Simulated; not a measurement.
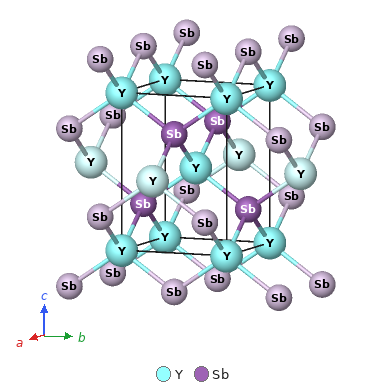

A ball-and-stick rendering, viewed slightly off an axis. Atoms at the boundary of the conventional unit cell (the box) are drawn once for each face, edge or corner they touch. Outside the box, the atoms bonded to those within are drawn, in fainter colours.

YSb, space group Imm2 (No. 44), a = 4.844 Å, b = 4.965 Å, c = 6.937 Å, α = 90.00°, β = 90.00°, γ = 90.00°. The initial geometry was a structure type filled with these elements by a generator (whether the compound takes this form wasn't checked). The cell was then strained or its atoms displaced on purpose. It was run through an electronic-structure code as a DFT input.

This one geometry was computed with an electronic-structure code (DFT, plane waves, PAW) at three levels of theory: PBE, HSE06 and r2SCAN. It was relaxed with r2SCAN and then strained.

**How does the band gap change with the level of theory?**

PBE: a gap of 1.38 eV, direct; r2SCAN: a gap of 1.68 eV, direct; HSE06: a gap of 2.02 eV, direct.

**Collect the results in a table.**

| level | cutoff (eV) | k-mesh of the run's cell | gap (eV) | pressure (GPa) |
| --- | --- | --- | --- | --- |
| PBE | 420 | 6×6×6 | 1.38 | 0.2 |
| HSE06 | 420 | 4×4×4 | 2.02 | 0.0 |
| r2SCAN | 500 | 6×6×6 | 1.68 | 0.0 |

Gaps are taken on the k-mesh, the band path or extra points of each run.

Wall times with 2 atoms in the input: PBE single point, 2.5 s; r2SCAN single point, 4.9 s; HSE06 single point, 30 s. They ran on 4 threads (processor not recorded). Each time covers all that its run computed. The program was a development build.
